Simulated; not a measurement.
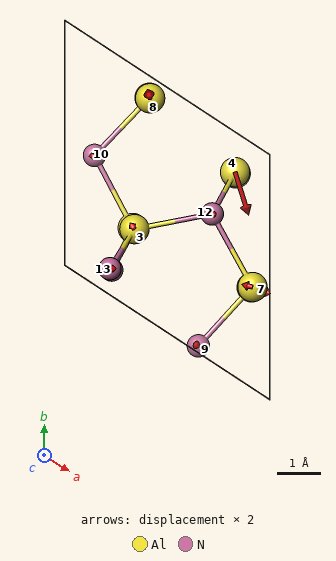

A relaxation of solid Al8N5 (a generated structure, set up in P1) (coarse preliminary run). The starting structure is drawn; red arrows show the displacements (the part carried along by the change of the cell is left out), magnified 2 times.

The picture is a ball-and-stick view of the cell of the calculation, seen along the c axis.

Case: 3 of 8 N atoms taken out at random.

Method: DFT PBE, scalar-relativistic, plane waves, PAW. (plane-wave cutoff 420 eV; k-point mesh 3 × 3 × 3; occupations gaussian; smearing width 0.1 eV; no spin polarisation; cell and atoms relaxed; force threshold 0.04 eV/Å; at most 50 steps)

Question: Describe the change and its energy.

Answer: Over 8 accepted moves (11 points after the start) the energy falls by 0.927 eV per cell of the calculation. The largest force component goes from 1.2 to 0.023 eV/Å. Pressure: −0.78 GPa at the start and −0.07 GPa at the end. The line search rejected the trial step at point 7 of the run, counted from 0. At 2 points the geometry stayed and the basis and grid were re-selected for the new cell (energy shift of 5.8 meV per cell of the calculation at most each time). An Al atom moves most relative to the cell: 0.56 Å along [1 −2 −1]. Largest moves by element: Al 0.56 Å, N 0.11 Å. The volume changes by −1.6 %, with a 5.914 → 6.110 Å (+3.3 %), b 5.914 → 6.109 Å (+3.3 %), c 6.260 → 6.022 Å (−3.8 %), α 105.3° → 104.7°, β 105.3° → 104.4°, γ 116.1° → 120.3°. Some distances before and after: Al–N 1.842 → 1.954 Å, Al–N 1.856 → 1.935 Å, Al–N 1.908 → 1.958 Å, Al–N 1.951 → 1.903 Å. Bond angles that change, for instance: Al–N–Al 108.3° → 92.4°, Al–N–Al 107.3° → 92.4°, N–Al–N 112.3° → 99.8°. The space group (tolerance 0.01 Å) goes from P1 (No. 1) to Cm (No. 8). The run took 68 s on 4 threads of Intel(R) Xeon(R) Processor @ 2.50GHz (Skylake/Cascade Lake) (shared host), peak memory 0.53 GiB.
